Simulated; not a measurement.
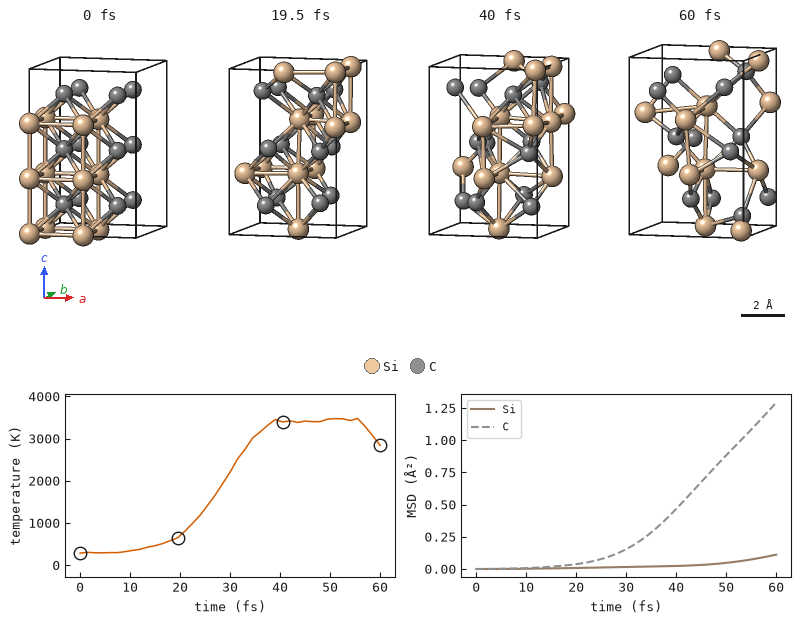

First-principles dynamics of a 24-atom cell of SiC (built on the CsCl type), 60 fs long. Frames and the history of the run. A ball-and-stick model of the simulation cell, seen slightly off an axis. Atoms that leave the cell re-enter on the other side. Bonds to atoms that aren't drawn are left out.

Method: DFT, r2SCAN, plane waves, PAW. Settings: plane-wave cutoff 500 eV; k-point mesh 4 × 4 × 2; Fermi-Dirac smearing 0.026 eV; Langevin thermostat and barostat (NPT); set temperature 300 K; time step 1.5 fs.

The input:
```yaml
crystal:
  lattice:
    - [5.240245732, 0.0, 0.0]
    - [0.0, 5.240245732, 0.0]
    - [0.0, 0.0, 7.860368598]
  atoms:
    - { symbol: Si, position: [0.0, 0.0, 0.0] }
    - { symbol: C, position: [0.25, 0.25, 0.1666666667] }
    - { symbol: Si, position: [0.0, 0.0, 0.3333333333] }
    - { symbol: C, position: [0.25, 0.25, 0.5] }
    - { symbol: Si, position: [0.0, 0.0, 0.6666666667] }
    - { symbol: C, position: [0.25, 0.25, 0.8333333333] }
    - { symbol: Si, position: [0.0, 0.5, 0.0] }
    - { symbol: C, position: [0.25, 0.75, 0.1666666667] }
    - { symbol: Si, position: [0.0, 0.5, 0.3333333333] }
    - { symbol: C, position: [0.25, 0.75, 0.5] }
    - { symbol: Si, position: [0.0, 0.5, 0.6666666667] }
    - { symbol: C, position: [0.25, 0.75, 0.8333333333] }
    - { symbol: Si, position: [0.5, 0.0, 0.0] }
    - { symbol: C, position: [0.75, 0.25, 0.1666666667] }
    - { symbol: Si, position: [0.5, 0.0, 0.3333333333] }
    - { symbol: C, position: [0.75, 0.25, 0.5] }
    - { symbol: Si, position: [0.5, 0.0, 0.6666666667] }
    - { symbol: C, position: [0.75, 0.25, 0.8333333333] }
    - { symbol: Si, position: [0.5, 0.5, 0.0] }
    - { symbol: C, position: [0.75, 0.75, 0.1666666667] }
    - { symbol: Si, position: [0.5, 0.5, 0.3333333333] }
    - { symbol: C, position: [0.75, 0.75, 0.5] }
    - { symbol: Si, position: [0.5, 0.5, 0.6666666667] }
    - { symbol: C, position: [0.75, 0.75, 0.8333333333] }
kpoints:
  mp_grid: { grid: [4, 4, 2] }
hamiltonian:
  xc: r2scan
scf:
  occupations: { method: fermi_dirac, width: 0.026 }
md:
  ensemble: npt_langevin
  temperature: 300
  timestep: 1.5
  n_steps: 40
  initial_velocities: maxwell_boltzmann
  seed: 3343
```

Launched with:
```bash
dft run input.yaml --threads 4 --pin off --max-ram 3686MiB --backend cpu --events-out ev --progress --plain --runs-dir out
```

**What do the frames and curves show?**

Root-mean-square distances from the starting positions over the second half, with the common drift of all atoms taken out: C 0.83 Å, Si 0.21 Å. The run lasts only 60 fs, too short to tell vibration from diffusion. The mean temperature in the second half is 3208 K (standard deviation 346 K). That is above the set 300 K, because the structure releases potential energy faster than the thermostat removes it. The potential energy still changes at the end, so equilibrium isn't shown. The potential energy in the second half lies on average 560 meV per atom below the first frame. The mean pressure there is 9.4 GPa. The volume ends +22.5 % from the start.

Limits of the set-up: the k-point mesh may be coarse for a cell with partly filled bands.

The run took 5.1 min on 4 threads of AMD EPYC 9R14 (Zen 4), on a shared host, peak memory 1.6 GiB.
